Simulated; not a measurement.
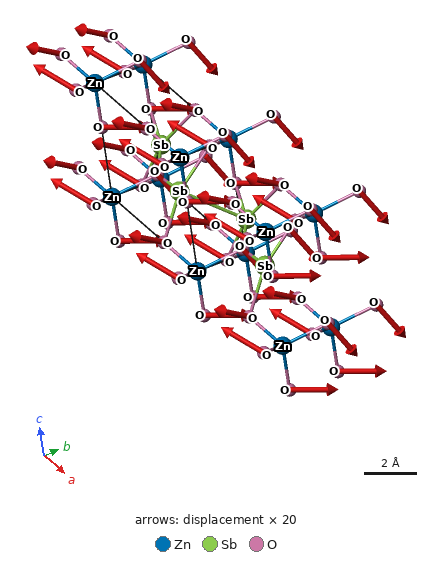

This is a relaxation of a crystal of ZnSb2O4 (built on the MnAl2Te4-121 type type). The starting structure is drawn; red arrows show the displacements (the part carried along by the change of the cell is left out), 20 times their true length.

The picture is a ball-and-stick view of the cell of the calculation, repeated 2 × 1 × 1 with one cell outlined, seen slightly off an axis.

Method: DFT, r2SCAN+rVV10, plane waves, PAW.

The input:
```yaml
crystal:
  lattice:
    - [-2.8670221462, 2.8670221462, 3.0054603665]
    - [2.8670221462, -2.8670221462, 3.0054603665]
    - [2.8670221462, 2.8670221462, -3.0054603665]
  atoms:
    - { symbol: Zn, position: [0.0, 0.0, 0.0] }
    - { symbol: Sb, position: [0.75, 0.25, 0.5] }
    - { symbol: Sb, position: [0.25, 0.75, 0.5] }
    - { symbol: O, position: [0.3892948364, 0.3892948364, 0.3878020879] }
    - { symbol: O, position: [1.0014927485, 1.0014927485, 0.6121979121] }
    - { symbol: O, position: [0.6107051636, -0.0014927485, 0.0] }
    - { symbol: O, position: [-0.0014927485, 0.6107051636, 0.0] }
kpoints:
  mp_grid: { grid: [6, 6, 6] }
hamiltonian:
  xc: r2scan
  dispersion: rvv10
scf:
  occupations: { method: fermi_dirac, width: 0.03 }
relax:
  f_tol: 0.01
  cell: {}
  max_steps: 120
```

Run as
```bash
dft run input.yaml --threads 4 --pin off --max-ram 4608MiB --backend cpu --events-out ev --progress --plain --runs-dir out
```

Q: Atoms of which element are displaced furthest, and by how much?

A: Oxygen: up to 0.097 Å, against 0.000 Å for antimony.

Q: Describe the change and its energy.

A: The largest moves relative to the cell, 0.097 Å, are those of O4, O5, O6 and O7. O7 goes along [−2 −1 0]. Sb and Zn stay in place. The volume changes by −3.5 %, with a = b = c 5.047 → 4.985 Å (−1.2 %), α 110.8° → 110.2°, β 110.8° → 110.2°, γ 106.9° → 108.1°. Among the contacts that change: Sb2–Sb3 3.005 → 2.927 Å, Sb2–O4 2.103 → 2.090 Å. Bond angles that change, for instance: O4–Sb2–O5 162.0° → 167.3°, O4–Zn1–O5 106.5° → 102.1°, Sb3–Sb2–O6 99.0° → 96.4°. The space group stays I-42m (No. 121). After 6 accepted moves (8 points after the start) the energy has fallen by 6.8 meV per atom. Largest force component: 0.14 eV/Å at the start, under 0.0001 eV/Å at the end. The pressure goes from −2.11 to 0.00 GPa. At 2 points the geometry stayed and the basis and grid were re-selected for the new cell (energy shift of 0.2 meV per atom at most each time). Cost: 84 s on 4 threads of Arm Neoverse V1 (shared host), peak memory 0.83 GiB.
